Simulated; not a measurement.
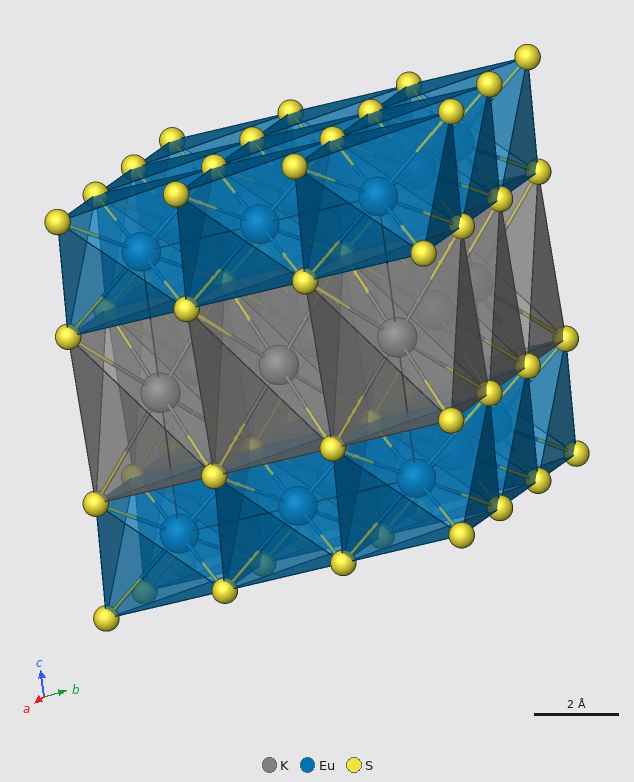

Fig. 1: The structure as given in the input (polyhedral view of the cell of the calculation, seen slightly off an axis; polyhedra are completed across the faces of the cell).

## KEuS₂: single-point calculation (part 1 of 2)

- system: KEuS₂ (R-3m, 16 atoms in the cell)
- method: DFT PBEsol+U, scalar-relativistic, plane waves, PAW, Ueff = 6 eV on Eu f, spin-polarised

The structure was built on a prototype by a generator; it need not be a known phase. It belongs to a series of runs on one base structure; here: the perfect crystal in a cell of 16 atoms. Figures and captions count atoms from 1; the log counts them from 0 in places.

## Input
```yaml
crystal:
  lattice:
    - [4.1288365674, 7.1513547109, 0.0]
    - [8.2576731348, 0.0, 0.0]
    - [4.1288365674, 2.3837849036, -7.1399173605]
  atoms:
    - { symbol: K, position: [0.5, 0.5, 0.5] }
    - { symbol: K, position: [0.5, 0.0, 0.5] }
    - { symbol: K, position: [0.0, 0.5, 0.5] }
    - { symbol: K, position: [0.0, 0.0, 0.5] }
    - { symbol: Eu, position: [0.0, 0.0, 0.0], spin: 6.82 }
    - { symbol: Eu, position: [0.0, 0.5, 0.0], spin: 6.82 }
    - { symbol: Eu, position: [0.5, 0.0, 0.0], spin: 6.82 }
    - { symbol: Eu, position: [0.5, 0.5, 0.0], spin: 6.82 }
    - { symbol: S, position: [0.2654724053, 0.2654724053, 0.2035827841], spin: -0.14 }
    - { symbol: S, position: [0.2654724053, 0.7654724053, 0.2035827841], spin: -0.14 }
    - { symbol: S, position: [0.7654724053, 0.2654724053, 0.2035827841], spin: -0.14 }
    - { symbol: S, position: [0.7654724053, 0.7654724053, 0.2035827841], spin: -0.14 }
    - { symbol: S, position: [0.7345275947, 0.7345275947, 0.7964172159], spin: -0.14 }
    - { symbol: S, position: [0.7345275947, 0.2345275947, 0.7964172159], spin: -0.14 }
    - { symbol: S, position: [0.2345275947, 0.7345275947, 0.7964172159], spin: -0.14 }
    - { symbol: S, position: [0.2345275947, 0.2345275947, 0.7964172159], spin: -0.14 }
basis:
  ecutwfc: 420
  xc_grid: 2
kpoints:
  mp_grid: { grid: [3, 3, 3], shift: [0.0, 0.0, 0.0] }
hamiltonian:
  xc: pbesol
  hubbard: { sites: [{ species: Eu, l: f, u_eff: 6.0 }] }
scf:
  occupations: { method: gaussian, width: 0.05 }
  lower_state_search: "off"
output:
  forces: true
  stress: true
  eigenvalues: true
  populations: true
  hubbard: { sites: [{ species: Eu, l: f }] }
magnetization:
  spin_polarized: true
```

Machine: 8 threads of Arm Neoverse V1, 24 GiB of memory available, shared host.

Run as:
```bash
dft run input.yaml --threads 8 --pin off --max-ram 14336MiB --backend cpu --events-out ev --progress --plain --runs-dir out
```

## Output
```
K: projections on atomic orbitals take those of the free atom [Ne] 3s2 3p6 4s1, of charge +0.00 (hamiltonian.pseudopotentials.projection_atoms); the dataset's partial waves leave at most 2.3e-7 of an orbital's norm unspanned inside its sphere
Eu: projections on atomic orbitals take those of the free atom [Kr 4d10] 4f7 5s2 5p6 5d0 6s2, of charge +0.00 (hamiltonian.pseudopotentials.projection_atoms); the dataset's partial waves leave at most 1.0e-3 of an orbital's norm unspanned inside its sphere
S: projections on atomic orbitals take those of the free atom [Ne] 3s2 3p4, of charge +0.00 (hamiltonian.pseudopotentials.projection_atoms); the dataset's partial waves leave at most 1.6e-7 of an orbital's norm unspanned inside its sphere
Engine: dft, aarch64-unknown-linux-gnu
Pseudopotentials: kind: paw
Pseudopotential: K, paw, valence charge 9, recommended cutoff 420 eV (normal), K.paw
Pseudopotential: Eu, paw, valence charge 17, recommended cutoff 420 eV (normal), Eu.paw
Pseudopotential: S, paw, valence charge 6, recommended cutoff 420 eV (normal), S.paw
Functional definition: PBEsol
  exchange = pbesol_x
  correlation = pbesol_c
Crystal: 16 atoms, lattice volume = 421.637 Å³
Basis set: ecut = 420 eV, 8249 PW (Γ), exchange–correlation on 120×120×120 points (8 copies of the dense FFT grid, shifted against one another)
Bands: 109, of which v1, the nominal top of the filled ones, is band 76 counted from 1 (75 counted from 0)
Symmetry: 48 space group operations
Space group: R-3m (ITA 166), of the structure as read, at distance tolerance 7.5e-5 Å
Magnetic group: BNS 166.97 (UNI 1327), of the structure as read, at distance tolerance 7.5e-5 Å
k-points: 6 of 27
Non-local potential: K, projectors of the file, l = 0: 3, l = 1: 2, l = 2: 2
Non-local potential: Eu, projectors of the file, l = 0: 3, l = 1: 2, l = 2: 2, l = 3: 3
Non-local potential: S, projectors of the file, l = 0: 2, l = 1: 2, l = 2: 2
PAW form: soft (Blöchl's): semilocal exchange-correlation on the pseudo side does not see the compensation charge
PAW frozen core: K, regenerated for the run's functional, and the local potential with it (the file was generated under x = pbe(κ = 0.804, μ = 0.2195149727645171), c = pbe(β = 0.06672455060314922))
PAW frozen core: Eu, regenerated for the run's functional, and the local potential with it (the file was generated under x = pbe(κ = 0.804, μ = 0.2195149727645171), c = pbe(β = 0.06672455060314922))
PAW frozen core: S, regenerated for the run's functional, and the local potential with it (the file was generated under x = pbe(κ = 0.804, μ = 0.2195149727645171), c = pbe(β = 0.06672455060314922))
PAW one-centre angular grid: K, 110 points (default); XC on 64 Gauss nodes
PAW one-centre angular grid: Eu, 590 points (default); XC on 64 Gauss nodes
PAW one-centre angular grid: S, 110 points (default); XC on 64 Gauss nodes
Initial density: superposition of atomic densities (chi_scale 0.1, normalization cell, long waves kept (reshape's long-wave potential 0.16 eV rms))
Starting moments: Σ|m| = 28.4 μB on 12 of 16 sites
Initial wavefunctions: pseudopotential atomic-orbital guess
Functional: x = pbesol(κ = 0.804, μ = 0.12345679012345678), c = pbesol(β = 0.046)
SCF iter   1: F=—  HF=-47815.436242 eV  |F-HF|=—  |Δ(HF+E_count)|=         —  Δρ=1.96e-1 (↑1.96e-1 ↓1.53e-1)  dr2=1.35e1  dr2_m=1.17e2  M=26.754 μB ∫|m|=29.981 μB  β_m=1.00  ethr=3.10e-3  ⟨swp⟩=10.7  Hψ=7004  notcnv=0  defer=15
preconditioner: auto → Kerker (q_TF=auto, 2.302 Å⁻¹)  [metal: Δε(μ)=0.012 eV  Ē_g=13.007 eV  σ=0.050 eV  W_gap=0.13  n_scr=76 (ndim 8)  ℏωp=21.1 eV  f_vac=0.000  D(μ)=17.19/eV (n_scr^D=144)]
spin=Collinear: Kerker preconditioning applied to the charge; magnetization (m = ρ↑ − ρ↓) channel mixes plain (no charge-response kernel on spin).
SCF iter   2: F=—  HF=-47788.673375 eV  |F-HF|=—  |Δ(HF+E_count)|=    2.68e1  Δρ=1.73e-2 (↑1.35e-2 ↓1.73e-2)  dr2=4.56e0  dr2_m=4.92e-1  M=24.119 μB ∫|m|=29.621 μB  β_m=0.30  ethr=3.10e-3  ⟨swp⟩=4.9  Hψ=3445  notcnv=0  defer=180
SCF iter   3: F=—  HF=-47804.151559 eV  |F-HF|=—  |Δ(HF+E_count)|=    1.55e1  Δρ=1.94e-2 (↑1.94e-2 ↓9.79e-3)  dr2=3.19e0  dr2_m=5.26e-1  M=24.246 μB ∫|m|=30.261 μB  β_m=1.00  ethr=3.00e-3  ⟨swp⟩=3.6  Hψ=2163  notcnv=0  defer=180
SCF iter   4: F=—  HF=-47811.512817 eV  |F-HF|=—  |Δ(HF+E_count)|=    7.36e0  Δρ=3.05e-2 (↑3.05e-2 ↓4.49e-3)  dr2=4.69e0  dr2_m=9.29e-1  M=24.000 μB ∫|m|=28.362 μB  β_m=0.30  ethr=2.10e-3  ⟨swp⟩=4.9  Hψ=2838  notcnv=0  defer=181
SCF iter   5: F=—  HF=-47817.845401 eV  |F-HF|=—  |Δ(HF+E_count)|=    6.33e0  Δρ=1.24e-2 (↑1.24e-2 ↓4.30e-3)  dr2=9.25e-1  dr2_m=9.00e-2  M=24.105 μB ∫|m|=30.400 μB  β_m=1.00  ethr=2.10e-3  ⟨swp⟩=4.0  Hψ=2525  notcnv=0  defer=176
SCF iter   6: F=—  HF=-47820.703300 eV  |F-HF|=—  |Δ(HF+E_count)|=    2.86e0  Δρ=1.24e-2 (↑1.24e-2 ↓3.19e-3)  dr2=8.83e-1  dr2_m=1.04e-1  M=24.040 μB ∫|m|=30.516 μB  β_m=1.00  ethr=6.08e-4  ⟨swp⟩=3.5  Hψ=2700  notcnv=0  defer=178
SCF iter   7: F=—  HF=-47821.720692 eV  |F-HF|=—  |Δ(HF+E_count)|=    1.02e0  Δρ=4.78e-3 (↑4.78e-3 ↓1.67e-3)  dr2=7.45e-2  dr2_m=3.56e-2  M=24.000 μB ∫|m|=29.654 μB  β_m=0.30  ethr=5.81e-4  ⟨swp⟩=3.8  Hψ=2094  notcnv=0  defer=178
SCF iter   8: F=—  HF=-47822.206181 eV  |F-HF|=—  |Δ(HF+E_count)|=   4.85e-1  Δρ=8.50e-3 (↑8.50e-3 ↓9.89e-4)  dr2=3.06e-1  dr2_m=7.84e-2  M=24.000 μB ∫|m|=29.316 μB  β_m=0.30  ethr=4.90e-5  ⟨swp⟩=2.5  Hψ=2034  notcnv=0  defer=178
SCF iter   9: F=—  HF=-47822.440311 eV  |F-HF|=—  |Δ(HF+E_count)|=   2.34e-1  Δρ=2.46e-3 (↑2.46e-3 ↓9.49e-4)  dr2=2.28e-2  dr2_m=9.40e-3  M=24.000 μB ∫|m|=29.520 μB  β_m=1.00  ethr=4.90e-5  ⟨swp⟩=3.3  Hψ=2198  notcnv=0  defer=178
SCF iter  10: F=—  HF=-47822.627162 eV  |F-HF|=—  |Δ(HF+E_count)|=   1.87e-1  Δρ=5.82e-3 (↑5.82e-3 ↓6.19e-4)  dr2=1.99e-1  dr2_m=2.69e-2  M=24.000 μB ∫|m|=29.120 μB  β_m=0.30  ethr=1.50e-5  ⟨swp⟩=2.4  Hψ=2349  notcnv=0  defer=181
SCF iter  11: F=—  HF=-47822.898712 eV  |F-HF|=—  |Δ(HF+E_count)|=   2.72e-1  Δρ=1.79e-2 (↑1.79e-2 ↓1.75e-3)  dr2=1.85e0  dr2_m=2.53e-1  M=24.000 μB ∫|m|=28.176 μB  β_m=0.30  ethr=1.50e-5  ⟨swp⟩=2.4  Hψ=1860  notcnv=0  defer=181
SCF iter  12: F=—  HF=-47823.483476 eV  |F-HF|=—  |Δ(HF+E_count)|=   5.85e-1  Δρ=3.49e-2 (↑3.49e-2 ↓3.77e-3)  dr2=7.20e0  dr2_m=9.37e-1  M=24.000 μB ∫|m|=26.647 μB  β_m=0.30  ethr=1.50e-5  ⟨swp⟩=2.0  Hψ=1830  notcnv=0  defer=181
SCF iter  13: F=—  HF=-47825.159113 eV  |F-HF|=—  |Δ(HF+E_count)|=    1.68e0  Δρ=4.50e-2 (↑4.50e-2 ↓8.52e-3)  dr2=1.39e1  dr2_m=1.29e0  M=24.000 μB ∫|m|=25.485 μB  β_m=0.30  ethr=1.50e-5  ⟨swp⟩=2.7  Hψ=1768  notcnv=0  defer=181
SCF iter  14: F=—  HF=-47826.659616 eV  |F-HF|=—  |Δ(HF+E_count)|=    1.50e0  Δρ=4.29e-2 (↑4.29e-2 ↓1.36e-2)  dr2=1.57e1  dr2_m=8.32e-1  M=24.000 μB ∫|m|=25.123 μB  β_m=0.30  ethr=1.50e-5  ⟨swp⟩=3.2  Hψ=1949  notcnv=0  defer=181
SCF iter  15: F=—  HF=-47827.494597 eV  |F-HF|=—  |Δ(HF+E_count)|=   8.35e-1  Δρ=3.94e-2 (↑3.94e-2 ↓1.76e-2)  dr2=1.60e1  dr2_m=4.58e-1  M=24.000 μB ∫|m|=24.962 μB  β_m=0.30  ethr=1.50e-5  ⟨swp⟩=3.3  Hψ=1921  notcnv=0  defer=181
Mixer restart at iter 15: flushing history
spin-set hold released at iteration 15 (site moments' squared step at or under half its running peak, from the soft ceiling on): the magnetisation degrees of freedom join the quasi-Newton model from the next iteration; the mixer history was flushed
SCF iter  16: F=—  HF=-47824.412156 eV  |F-HF|=—  |Δ(HF+E_count)|=    3.08e0  Δρ=1.70e-2 (↑1.70e-2 ↓1.25e-2)  dr2=5.19e0  dr2_m=2.79e-2  M=24.000 μB ∫|m|=25.212 μB  β_m=0.42  ethr=1.50e-5  ⟨swp⟩=6.2  Hψ=4618  notcnv=0  defer=185
SCF iter  17: F=—  HF=-47823.438552 eV  |F-HF|=—  |Δ(HF+E_count)|=   9.74e-1  Δρ=5.82e-3 (↑3.97e-3 ↓5.82e-3)  dr2=4.53e-1  dr2_m=5.13e-2  M=24.000 μB ∫|m|=25.673 μB  β_m=0.60  ethr=1.50e-5  ⟨swp⟩=6.7  Hψ=5076  notcnv=0  defer=216
SCF iter  18: F=—  HF=-47823.247959 eV  |F-HF|=—  |Δ(HF+E_count)|=   1.91e-1  Δρ=2.91e-3 (↑2.91e-3 ↓1.86e-3)  dr2=6.88e-2  dr2_m=1.50e-2  M=24.000 μB ∫|m|=25.945 μB  β_m=0.80  ethr=1.50e-5  ⟨swp⟩=4.9  Hψ=2916  notcnv=0  defer=170
preconditioner: auto → Resta (q_TF=auto, 2.302 Å⁻¹)  ε∞=3.7  [insulator: Δε(μ)=0.147 eV  Ē_g=12.894 eV  σ=0.050 eV  W_gap=0.95  n_scr=76 (ndim 8)  ℏωp=21.1 eV  f_vac=0.047  D(μ)=0.43/eV (n_scr^D=0)  ε∞_Penn≈3.7]
spin=Collinear: Resta preconditioning applied to the charge; magnetization (m = ρ↑ − ρ↓) channel mixes plain (no charge-response kernel on spin).
SCF iter  19: F=—  HF=-47823.324515 eV  |F-HF|=—  |Δ(HF+E_count)|=   7.66e-2  Δρ=1.12e-2 (↑1.12e-2 ↓3.95e-4)  dr2=6.58e-1  dr2_m=1.16e-1  M=24.000 μB ∫|m|=26.904 μB  β_m=0.75  ethr=1.50e-5  ⟨swp⟩=5.2  Hψ=2941  notcnv=0  defer=170  recentre
SCF iter  20: F=—  HF=-47823.312671 eV  |F-HF|=—  |Δ(HF+E_count)|=   1.18e-2  Δρ=3.70e-3 (↑3.70e-3 ↓3.36e-4)  dr2=7.21e-2  dr2_m=1.46e-2  M=24.000 μB ∫|m|=26.828 μB  β_m=0.88  ethr=1.50e-5  ⟨swp⟩=4.9  Hψ=3390  notcnv=0  defer=169
SCF iter  21: F=—  HF=-47823.312980 eV  |F-HF|=—  |Δ(HF+E_count)|=   3.09e-4  Δρ=1.57e-3 (↑1.57e-3 ↓1.20e-4)  dr2=1.27e-2  dr2_m=2.45e-3  M=24.000 μB ∫|m|=26.795 μB  β_m=0.94  ethr=1.50e-5  ⟨swp⟩=3.7  Hψ=2765  notcnv=0  defer=169
SCF iter  22: F=—  HF=-47823.313385 eV  |F-HF|=—  |Δ(HF+E_count)|=   4.04e-4  Δρ=7.92e-4 (↑7.92e-4 ↓3.65e-5)  dr2=3.15e-3  dr2_m=6.09e-4  M=24.000 μB ∫|m|=26.744 μB  β_m=0.97  ethr=8.34e-6  ⟨swp⟩=3.4  Hψ=2675  notcnv=0  defer=165
SCF iter  23: F=—  HF=-47823.313635 eV  |F-HF|=—  |Δ(HF+E_count)|=   2.51e-4  Δρ=6.41e-4 (↑6.41e-4 ↓3.60e-5)  dr2=2.27e-3  dr2_m=3.97e-4  M=24.000 μB ∫|m|=26.741 μB  β_m=0.98  ethr=2.07e-6  ⟨swp⟩=2.1  Hψ=1313  notcnv=0  defer=165
SCF iter  24: F=—  HF=-47823.313690 eV  |F-HF|=—  |Δ(HF+E_count)|=   5.49e-5  Δρ=2.59e-5 (↑2.59e-5 ↓2.16e-5)  dr2=6.94e-6  dr2_m=3.10e-7  M=24.000 μB ∫|m|=26.755 μB  β_m=0.95  ethr=1.49e-6  ⟨swp⟩=2.8  Hψ=2302  notcnv=0  defer=168
SCF iter  25: F=—  HF=-47823.314137 eV  |F-HF|=—  |Δ(HF+E_count)|=   4.47e-4  Δρ=5.23e-5 (↑5.23e-5 ↓4.71e-6)  dr2=1.28e-5  dr2_m=2.73e-6  M=24.000 μB ∫|m|=26.757 μB  β_m=0.95  ethr=4.57e-9  ⟨swp⟩=2.8  Hψ=2406  notcnv=0  defer=162
SCF iter  26: F=—  HF=-47823.314137 eV  |F-HF|=—  |Δ(HF+E_count)|=   3.78e-7  Δρ=1.86e-5 (↑1.86e-5 ↓1.87e-6)  dr2=1.50e-6  dr2_m=3.27e-7  M=24.000 μB ∫|m|=26.755 μB  β_m=0.83  ethr=4.57e-9  ⟨swp⟩=2.0  Hψ=2142  notcnv=0  defer=162
SCF iter  27: F=-47823.314137 eV  HF=-47823.314137 eV  |F-HF|=2.26e-8  |Δ(HF+E_count)|=   5.56e-8  Δρ=2.49e-6 (↑2.49e-6 ↓7.27e-7)  dr2=4.96e-8  dr2_m=5.20e-9  M=24.000 μB ∫|m|=26.756 μB  ethr=6.58e-11  ⟨swp⟩=14.0  Hψ=8224  notcnv=0
SCF 1 converged in 27 iterations: F = -47823.314137 eV  dr2 = 4.96e-8
  greatest PAW one-centre occupation: 1.000 electrons in one spin orbital (limit 2), on the Eu atom at site 7 (counted from 0), in its partial waves of l = 0
```

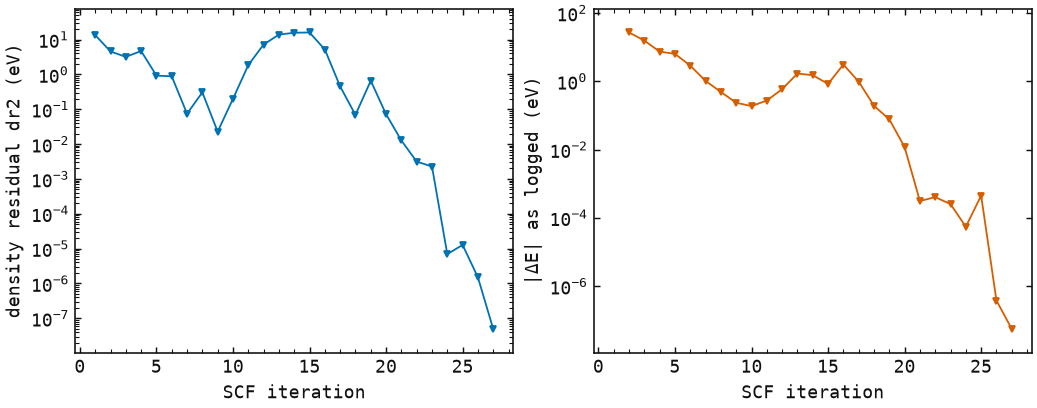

Fig. 2: Convergence of the self-consistent field: density residual dr2 and size of the energy change against the SCF iteration. The residual falls unevenly and jumps up by a factor of two or more 5 times on the way down.

```
SCF converged after 27 iterations
Magnetization: 24.0000 μB (88.0000 up, 64.0000 down)
Absolute magnetization: 26.7547 μB (∫|ρ↑−ρ↓|, with the PAW one-centre terms)
Spin contamination: 0.8733 ħ² per cell (⟨S²⟩ above its minimum at these occupations)
Per-site moments (μB) at R_I (Å): [(-0.007503868414503641, 1.3149343080792288), (-0.007503868414503641, 1.3149343080792288), (-0.007503868414503641, 1.3149343080792288), (-0.007503868414503641, 1.3149343080792288), (6.212673123389738, 1.1517011456563135), (6.212673123389738, 1.1517011456563135), (6.212673123389738, 1.1517011456563135), (6.212673123389738, 1.1517011456563135), (-0.1347987361555001, 1.1517011456563138), (-0.1347987361555001, 1.1517011456563138), (-0.13479873615550012, 1.1517011456563135), (-0.13479873615550012, 1.1517011456563135), (-0.13479873615549992, 1.1517011456563135), (-0.13479873615549998, 1.1517011456563135), (-0.13479873615549995, 1.1517011456563135), (-0.1347987361555001, 1.1517011456563135)]
Free energy (F): -47823.314137 eV
Harris-Foulkes:  -47823.314137 eV  (|F-HF|=2.26e-8)
Internal energy: -47823.305234 eV  (E = F + TS)
E sigma→0 (E₀):  -47823.309685 eV
Entropy (-TS):   -0.008903 eV (-0.556 meV/atom)
Fermi energy:    6.203044 eV
```

Timing: the PBEsol+U single point behind this (16 atoms in its input) took 24 s on 8 threads of Arm Neoverse V1. The machine was shared, so the time is rough. The program was a development build.
